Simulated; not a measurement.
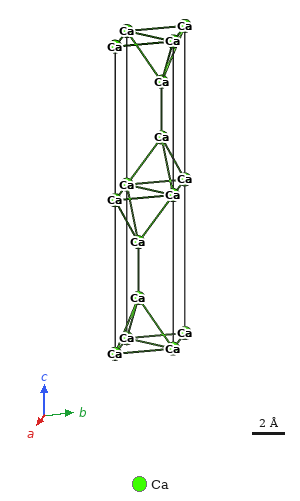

Normal modes of a crystal of Ca (a generated structure), at the zone centre. The picture is a ball-and-stick view of the cell of the calculation, seen slightly off an axis.

These are results of an electronic-structure code, DFT PBE, scalar-relativistic, plane waves, PAW, not measurements.

Input
```yaml
crystal:
  lattice:
    - [3.8630882189, -2.89e-08, 0.0]
    - [-1.9315440844, 3.3455325491, 0.0]
    - [0.0, 0.0, 20.0019628164]
  atoms:
    - { symbol: Ca, position: [0.0, 0.0, 0.5] }
    - { symbol: Ca, position: [0.0, 0.0, 0.0] }
    - { symbol: Ca, position: [0.6666666667, 0.3333333333, 0.3408575192] }
    - { symbol: Ca, position: [0.3333333333, 0.6666666667, 0.6591424808] }
    - { symbol: Ca, position: [0.3333333333, 0.6666666667, 0.8408575192] }
    - { symbol: Ca, position: [0.6666666667, 0.3333333333, 0.1591424808] }
basis:
  ecutwfc: 420
kpoints:
  mp_grid: { grid: [12, 12, 2] }
hamiltonian:
  xc: pbe
scf:
  occupations: { method: fermi_dirac, width: 0.15 }
output:
  eigenvalues: true
phonons:
  method: dfpt
  eigenvectors: true
  qmesh: [2, 2, 1]
  temperatures: { t_max: 1000, t_step: 100 }
  qpath:
    path:
      - [[0.0, 0.0, 0.0], [0.5, 0.0, 0.0], [0.33333333, 0.33333333, 0.0], [0.0, 0.0, 0.0], [0.0, 0.0, 0.5], [0.5, 0.0, 0.5], [0.33333333, 0.33333333, 0.5], [0.0, 0.0, 0.5]]
      - [[0.5, 0.0, 0.5], [0.5, 0.0, 0.0]]
      - [[0.33333333, 0.33333333, 0.5], [0.33333333, 0.33333333, 0.0]]
    npoints: 8
```

Command:
```bash
dft run input.yaml --threads 4 --pin off --max-ram 8192MiB --backend cpu --events-out ev --progress --plain --runs-dir out
```

The frequencies depend somewhat on the k-mesh and the smearing.

Give the spectrum at this point.

Answer. The calculation's cell holds 6 atoms, so there are 15 optical modes, in 10 levels. The optical modes span 2E₂u + E₁g + E₂g + E₁u + 2B₂u + B₁g + A₁g + A₂u. Two levels are unstable (imaginary frequency).

```
level  symmetry  frequency (cm⁻¹)         activity
    1       E₂u               44i           silent
    2       E₁g               34i     Raman-active
    3       E₂g                36     Raman-active
    4       E₂u                60           silent
    5       E₁u                64  infrared-active
    6       B₂u                78           silent
    7       B₁g                86           silent
    8       A₁g               129     Raman-active
    9       A₂u               142  infrared-active
   10       B₂u               153           silent
```

In this calculation the crystal has no gap, so free carriers would screen its infrared response.

The displacement patterns (one member of each degenerate set), 6 of the levels:

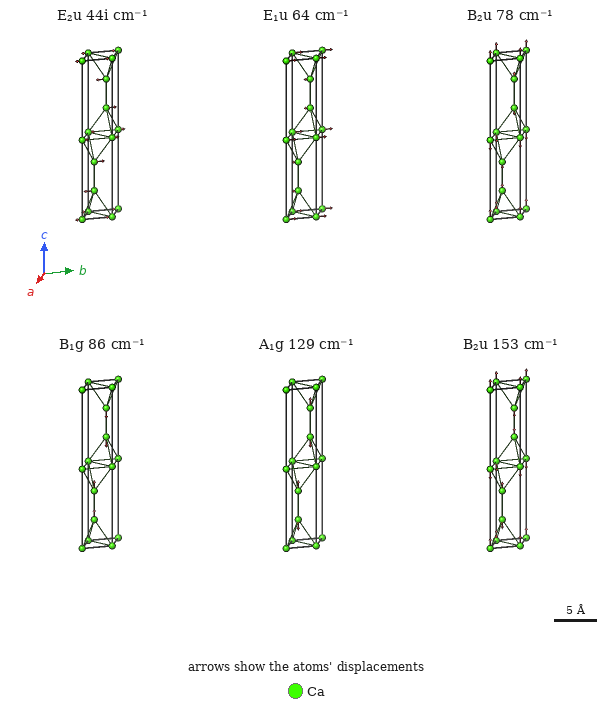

Time and hardware: the PBE phonon run behind this took 4.7 min of wall time on 4 threads of Arm Neoverse V1, with a peak memory of 2.6 GiB. The host was shared with other jobs. The program was a development build.
